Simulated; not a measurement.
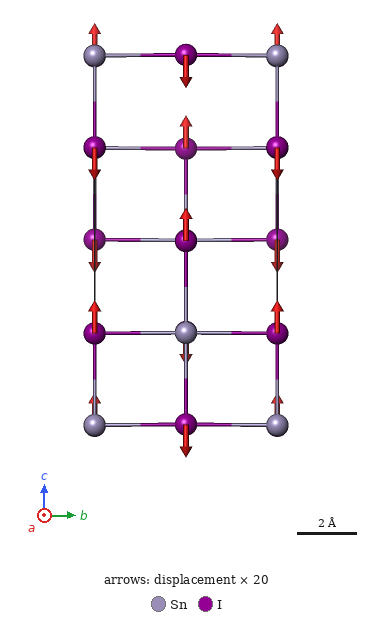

This is a relaxation of solid SnI2 (built on the anatase type). The starting structure is drawn; red arrows show the displacements (the part carried along by the change of the cell is left out), 20 times their true length.

A ball-and-stick model of the conventional cell (2 times the calculation's cell), seen along the a axis. Lengths and directions refer to the drawn axes.

Theory: DFT, r2SCAN+rVV10, plane waves, PAW. (plane-wave cutoff 500 eV; k-point mesh 6 × 6 × 6; occupations fermi dirac; smearing width 0.03 eV; no spin polarisation; cell and atoms relaxed; force threshold 0.01 eV/Å; at most 120 steps)

Q: What did the optimiser do to the structure, and how much energy did it gain?

A: The largest moves relative to the cell, 0.057 Å, are those of I atoms. Sn stays in place. Cell: a = b 6.247 → 6.285 Å (+0.6 %), c 12.639 → 12.497 Å (−1.1 %). Volume +0.1 %. Some distances before and after: I–Sn 3.136 → 3.159 Å, I–Sn 3.124 → 3.143 Å. The space group stays I4_1/amd (No. 141). Over 3 accepted moves (4 points after the start) the energy falls by 1.9 meV per atom. The largest force component goes from 0.099 to 0.00013 eV/Å. Pressure: 0.46 GPa at the start and 0.00 GPa at the end. The SCF was repeated once at an unchanged geometry on a basis and grid sized afresh for the cell, which shifted the energy by less than 0.05 meV per atom at most.

The r2SCAN+rVV10 relaxation behind this (6 atoms in its input) needed 1.7 min (wall time) on 2 threads of Intel Xeon 6975P-C (Granite Rapids), with a peak memory of 1.9 GiB. Command: `dft run input.yaml --threads 2 --pin off --max-ram 2211MiB --backend cpu --events-out ev --progress --plain --runs-dir out`. The host was shared, and the program was a development build.
